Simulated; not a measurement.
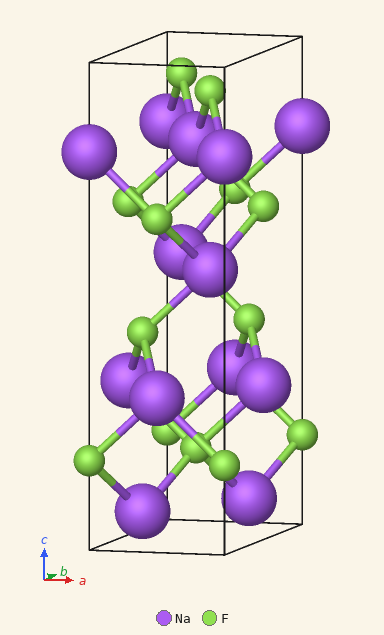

Shown here is a ball-and-stick view of the crystal, taken slightly off an axis. The edges of the conventional unit cell are marked. Cell: a = 3.30 Å, b = 6.35 Å, c = 11.48 Å, α = 90.00°, β = 90.00°, γ = 90.00°.

Its origin is a structure type filled with these elements by a generator (whether the compound takes this form wasn't checked). Earlier steps of the study may have refined or changed the cell and positions. A calculation with the program used it as input.

> Describe the arrangement of the atoms.

This is NaF. Space group Fdd2 (No. 43), lattice face-centred orthorhombic. With Z = 8, the cell contains 8 Na, 8 F. Na bonds to four F at about 2.2 Å. F is coordinated by four Na at about 2.2 Å. The bonds build a three-dimensional framework.

Theory: DFT r2SCAN, scalar-relativistic, plane waves, PAW. Numerical settings: wavefunction cutoff 500 eV, k-points about 0.28 Å⁻¹ apart, Gaussian smearing of 0.02 eV, no spin polarisation.

> Metal or not?

An insulator at this level, with a gap of 6.12 eV, direct.

> List the Bader charges.

Na +0.90 e; F -0.90 e.

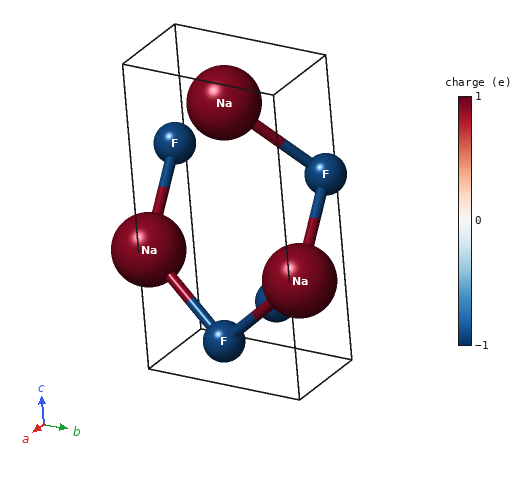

The atoms coloured by those charges. The run's cell of 4 atoms is drawn in a reduced setting, so axes and origin can differ from the first picture.

> Does this geometry sit at a stationary point of the energy?

No. The largest force is 0.01 eV/Å. The pressure is -2.3 GPa, so the cell would contract.

Run time: the r2SCAN single point behind this (4 atoms in its input) took 2.2 min of wall time on one thread of Arm Neoverse V2, with a peak memory of 0.7 GiB. The command was `dft run input.yaml --threads 1 --pin off --max-ram 3072MiB --backend cpu --events-out ev --progress --plain --runs-dir out`. The host was shared with other jobs. The program was a development build.
